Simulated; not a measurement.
System: Hf$_{2}$S.

```
Hf S
1.0
     4.84666    0.00000    0.00000
     0.00000    4.84666    0.00000
     0.00000    0.00000    3.13063
Hf S
2 1
Cartesian
  0.0000 2.4233 0.0000
  2.4233 0.0000 0.0000
  0.0000 0.0000 0.0000
```

Space group P4/mmm; a structure generated by program, which may or may not match a known phase.

Level of theory: DFT PBE, scalar-relativistic, plane waves, PAW.

### Predict the valence pseudo-density and electron localisation function between the atoms.

Hf–S (2.42 Å): the density is about 0.51 e/Å³ at the midpoint; the ELF peaks at about 0.80 in the valence shell of S, 0.8 Å from its nucleus, and is about 0.25 at the midpoint; no localised pair shows between them.

### Does the calculation give a band gap?

It has no gap at the Fermi level at this level of theory.

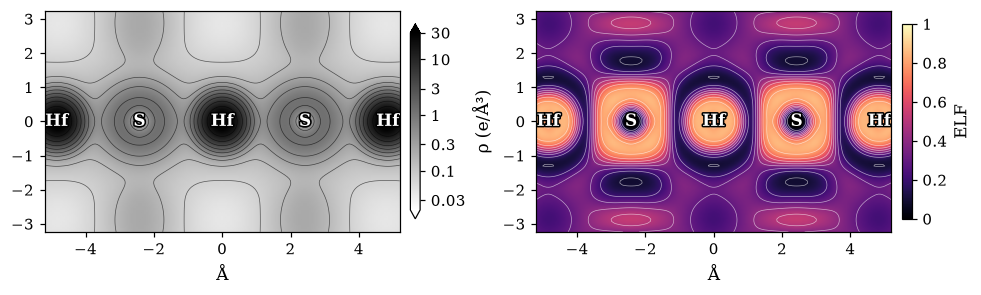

Computed valence pseudo-density and electron localisation function on the (011) plane of the conventional cell, in this order. 

Cost: the PBE cell relaxation behind this (3 atoms in its input) took 82 s (wall time) on one thread of Intel Xeon Platinum 8488C (Sapphire Rapids), with a peak memory of 0.66 GiB. The host was shared, so the time is rough. The program was a development build.
